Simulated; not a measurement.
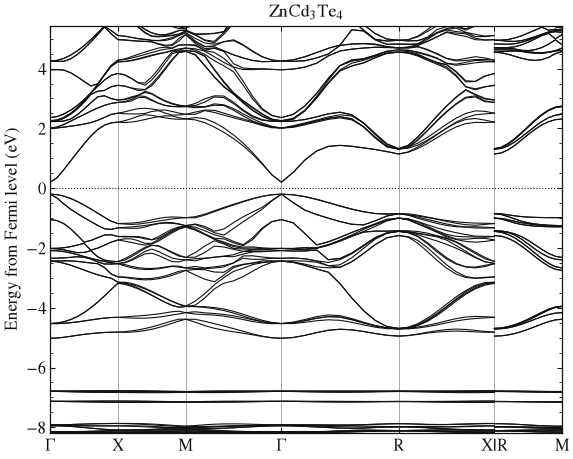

Write a caption that states what the plot shows.

Band structure of ZnCd₃Te₄, space group P-43m, 8 atoms in the cell. Method: DFT PBE, spin-orbit coupling, plane waves, PAW, 4×4×4 k mesh, Gaussian smearing of 0.02 eV. Energies are counted from the Fermi level.

The material is gapped. The gap along this path is 0.40 eV and direct: both edges lie at Γ. The valence-band top at Γ is fourfold; a twofold level follows 0.85 eV lower. The top valence band spans 1.0 eV and the lowest conduction band 2.2 eV. The direct gaps are 0.40 eV at Γ, 3.30 eV at M and 3.39 eV at X.

The structure is an invented one, so it need not be a known or stable phase.

Time and hardware: the PBE single point with spin-orbit coupling behind this took 13 min (wall time) on one thread of Intel Xeon at 2.7 GHz. Shared host; development build.
